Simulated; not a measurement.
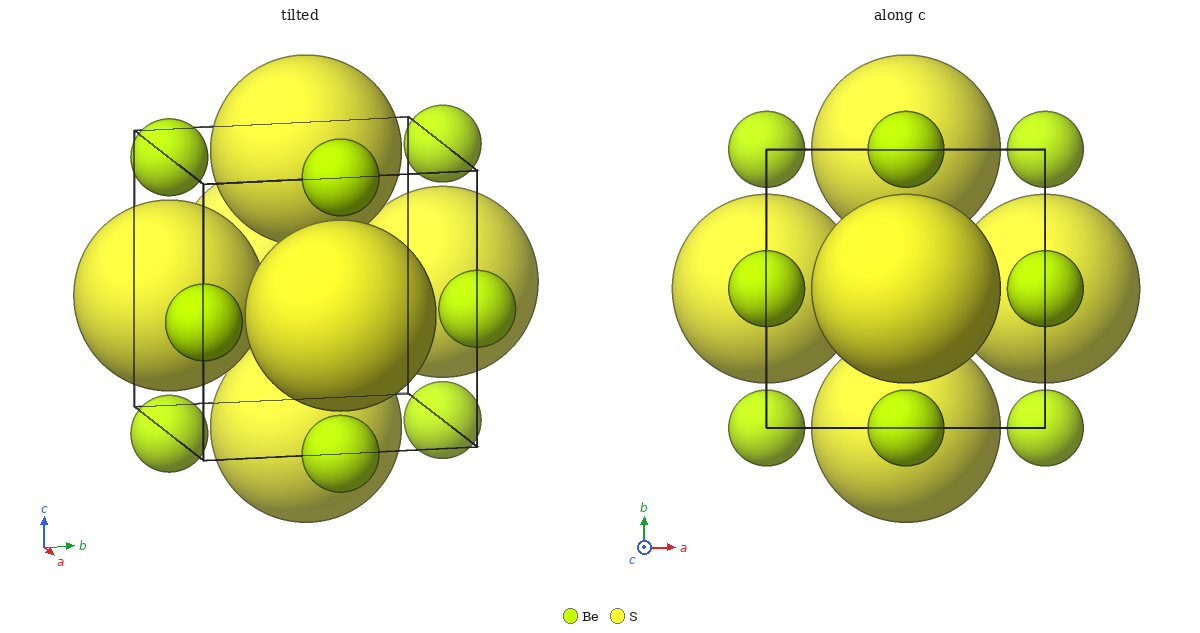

Shown here is a space-filling view of the crystal, taken slightly off an axis and along the c axis. The conventional unit cell is outlined; an atom on or near a face, edge or corner is repeated at each equivalent position. Cell: a = 4.40 Å, b = 4.40 Å, c = 4.40 Å, α = 90.00°, β = 90.00°, γ = 90.00°.

Starting structure: a structure type filled with these elements by a generator (whether the compound takes this form wasn't checked). Earlier steps of the study may have refined or changed the cell and positions. It went into a calculation with the program.

> Characterise what is shown.

Chemical formula BeS. Space group: Pm-3m (No. 221). Lattice: primitive cubic. Counting shared atoms by their share gives 3 Be, 3 S, or 6 atoms. Each Be atom has four S in a square planar arrangement at about 2.2 Å around it. Around each S lie four Be in a square planar arrangement at about 2.2 Å.

Electronic-structure method: DFT PBE, scalar-relativistic, plane waves, PAW. Parameters: a 420 eV plane-wave basis, an 8×8×8 k-point mesh, Gaussian smearing of 0.1 eV, no spin polarisation.

> Is it conducting or gapped at this level?

No gap: in this calculation bands cross the Fermi level.

> How are the electrons shared out in a Bader analysis?

Be +1.55 e; S -1.55 e.

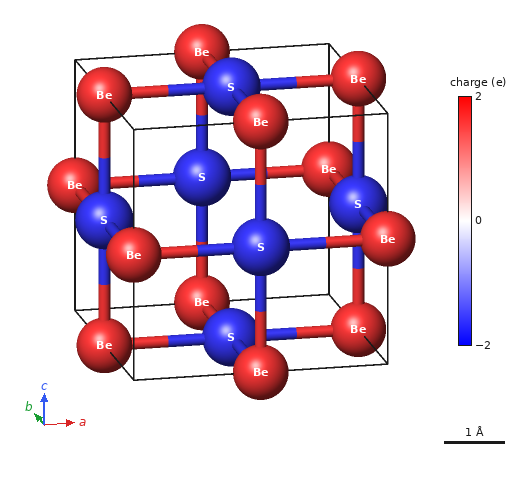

The atoms coloured by those charges. The run's cell of 6 atoms is drawn.

> Are forces and stress small enough to call this relaxed?

Yes. All forces vanish to within 0.01 eV/Å. The pressure is 0.0 GPa, close to zero.

Time and hardware: the PBE single point behind this (6 atoms in its input) needed 41 s of wall time on one thread of Intel Xeon Platinum 8375C (Ice Lake), with a peak memory of 0.4 GiB. Launch command: `dft run input.yaml --threads 1 --pin off --max-ram 2048MiB --backend cpu --events-out ev --progress --plain --runs-dir out`. The host was shared, so the time is rough. The program was a development build.
